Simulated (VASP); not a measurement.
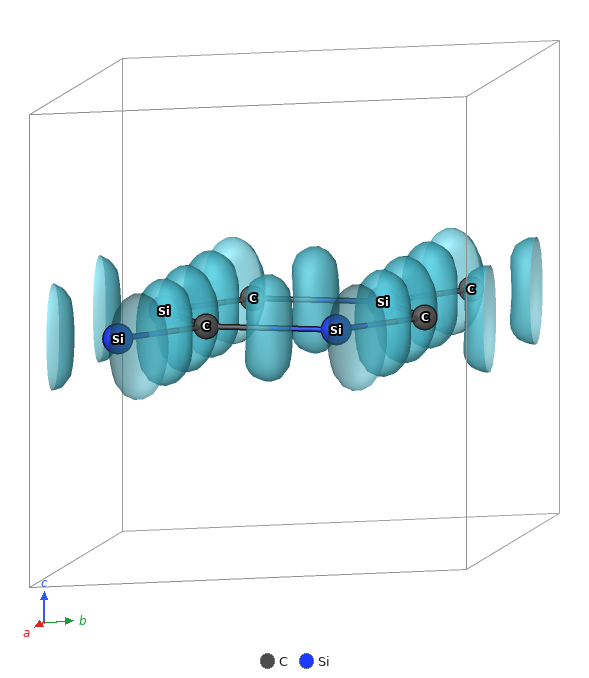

Figure. SiC (slab). Isosurface of the electron localisation function at 0.85 (cyan), seen slightly off an axis. Core shells and regions of very low density are left out. Sticks mark near contacts.

These are results of Kohn-Sham DFT of a periodic cell, PBE with D3(BJ), VASP PAW PBE potentials, recommended (VASP 6.6.1), not measurements.

Core electrons are frozen (PAW), and the valence fields are smoothed inside the atomic spheres.

Q: Where are the electrons localised?

A: At this value the surface marks out three regions between bonded C–Si atoms (shared pairs), counted in one cell of 2 atoms. Counts are for one cell; the picture repeats the cell along the surface. Along the contacts the grid gives the following. Si–C (1.78 Å): the ELF peaks at about 0.95 between the atoms (localised, covalent bonding).

Time and hardware: the PBE+D3(BJ) single point behind this (2 atoms in its input) took 14 s on one MPI rank of Intel Xeon 6975P-C (Granite Rapids). Command: `mpirun -np 1 vasp_std > vasp.out`. The host was shared, so the time is rough.
